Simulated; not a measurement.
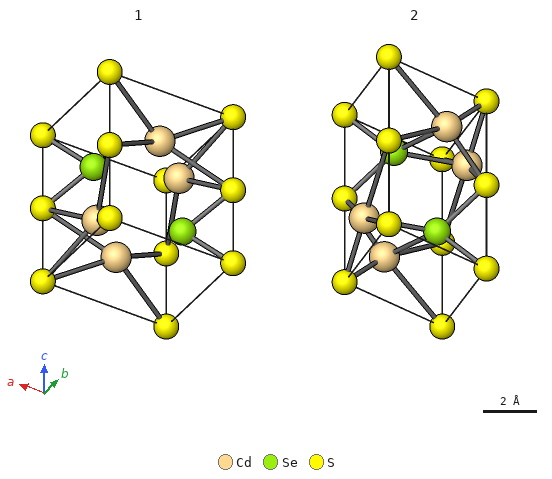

Two geometries of solid Cd$_{2}$SeS (built on the K2SbAu-63 type type), drawn at one scale. One is the start of a relaxation, the other its converged end. Style: ball-and-stick. Shown: the cell of the calculation, from a free direction.

The calculation used DFT, PBEsol, plane waves, PAW. Settings: plane-wave cutoff 420 eV; k-point mesh 4 × 4 × 4; occupations fermi dirac; smearing width 0.03 eV; no spin polarisation; cell and atoms relaxed; force threshold 0.01 eV/Å; at most 120 steps.

Question: Which one is relaxed?

Answer: Structure 2 is the relaxed one. Over 16 accepted moves (18 points after the start) the energy falls by 401 meV per atom. Largest force component: 0.18 eV/Å at the start, 0.00095 eV/Å at the end. The pressure goes from −5.81 to 0.00 GPa. The SCF was repeated twice at an unchanged geometry on a basis and grid sized afresh for the cell, which shifted the energy by 0.3 meV per atom at most. The largest moves relative to the cell, 0.71 Å, are those of Cd atoms. By element the largest moves are Cd 0.71 Å, Se 0.45 Å. S stays in place. The volume changes by −19.4 %, with a = b 6.168 → 5.413 Å (−12.2 %), c 6.139 → 7.029 Å (+14.5 %), γ 73.7° → 61.3°. Among the contacts that change: Cd–S 3.365 → 2.742 Å, Cd–Se 3.336 → 2.913 Å, Cd–Se 3.400 → 3.010 Å, S–Se 2.497 → 2.606 Å. Among the angles between lasting bonds that change: S–Se–S 75.8° → 84.8°. The space group stays Cmcm (No. 63). The run took 75 s on 4 threads of AMD EPYC 7B13 (Zen 3) (shared host), peak memory 0.95 GiB.
